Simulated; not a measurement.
## Electronic structure of CoSn$_{3}$ in real space

```cif
data_structure
_symmetry_space_group_name_H-M 'P 1'
_symmetry_Int_Tables_number 1
_cell_length_a 7.2021
_cell_length_b 7.2021
_cell_length_c 7.2021
_cell_angle_alpha 90.000
_cell_angle_beta 90.000
_cell_angle_gamma 90.000
_cell_volume 373.57
loop_
_atom_site_label
_atom_site_type_symbol
_atom_site_fract_x
_atom_site_fract_y
_atom_site_fract_z
_atom_site_occupancy
Sn1 Sn 0.25000 0.25000 0.25000 1
Sn2 Sn 0.75000 0.75000 0.25000 1
Sn3 Sn 0.75000 0.25000 0.75000 1
Sn4 Sn 0.25000 0.75000 0.75000 1
Sn5 Sn 0.75000 0.25000 0.25000 1
Sn6 Sn 0.25000 0.75000 0.25000 1
Sn7 Sn 0.25000 0.25000 0.75000 1
Sn8 Sn 0.75000 0.75000 0.75000 1
Sn9 Sn 0.50000 0.00000 0.00000 1
Sn10 Sn 0.00000 0.50000 0.00000 1
Sn11 Sn 0.00000 0.00000 0.50000 1
Sn12 Sn 0.50000 0.50000 0.50000 1
Co1 Co 0.00000 0.00000 0.00000 1
Co2 Co 0.50000 0.50000 0.00000 1
Co3 Co 0.50000 0.00000 0.50000 1
Co4 Co 0.00000 0.50000 0.50000 1
```

Space group Fm-3m; started from the BiF3 (D0_3) prototype, which need not be the ambient phase; computed pressure about −3 GPa in this cell; spin-polarised.

All numbers below come from DFT r2SCAN, scalar-relativistic, plane waves, PAW.

In a PAW calculation such maps are meaningful between the atoms, not at the nuclei.

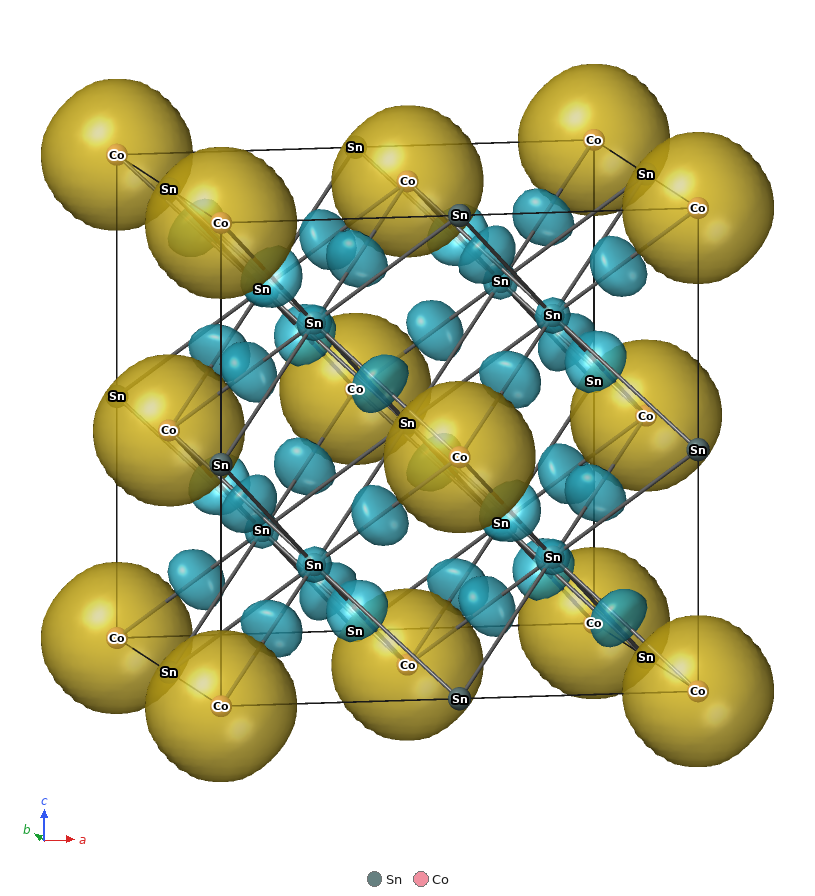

Figure 1. Isosurfaces of the spin density (up minus down) at +0.015 (yellow) and −0.015 e/Å³ (cyan), seen slightly off an axis. Sticks mark near contacts.

Question: Describe the spin distribution.

Answer: The largest spin moments sit on Co: +1.9 μB (×4) in one cell of 16 atoms, with smaller moments on other sites: Sn (up to −0.06 μB): parallel main moments, as they must be, since the calculation's own cell holds one magnetic site. The cell of the calculation (4 atoms) carries 1.5 μB of net spin moment.

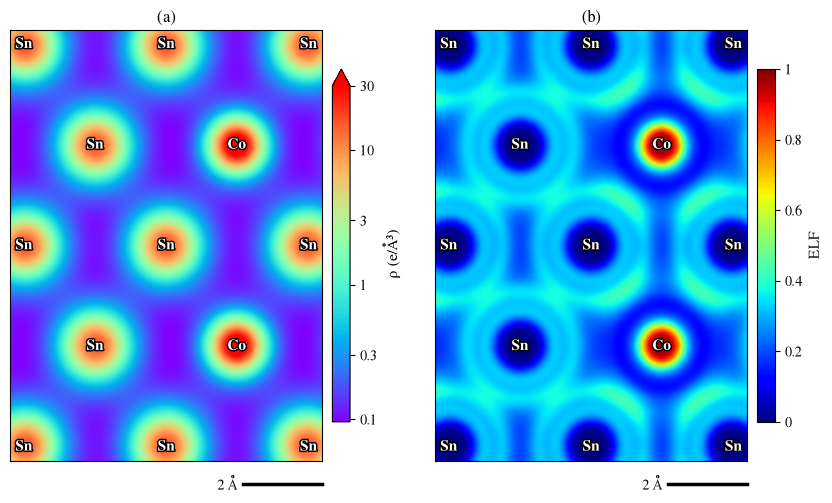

Figure 2. (a) valence charge density (pseudo); (b) electron localisation function on the (101) plane of the conventional cell.

Question: Describe what can be read from this map.

Answer: The plane passes through Sn and Co nuclei.
Co–Sn (3.12 Å): ρ at the midpoint is about 0.17 e/Å³; the ELF is about 0.40 at the midpoint.
Sn–Sn (3.12 Å): ρ at the midpoint is about 0.2 e/Å³; the ELF is about 0.40 at the midpoint.
Between the atoms the lowest density in this plane is 0.1 e/Å³.
The features right at Co lie inside the PAW spheres, where the map follows smoothed inner orbitals and isn't to be read closely.

Question: Does the calculation make it a metal, or give it a gap?

Answer: It is metallic or semimetallic at this level of theory: no gap opens.

Time and hardware: a run of the r2SCAN single point behind this (4 atoms in its input) needed 3.3 min of wall time on one thread of Intel Xeon at 2.5 GHz (Skylake/Cascade Lake), with a peak memory of 0.89 GiB. The command was `dft run input.yaml --threads 1 --pin off --max-ram 2560MiB --backend cpu --events-out ev --progress --plain --runs-dir out`. The host was shared, and the program was a development build.
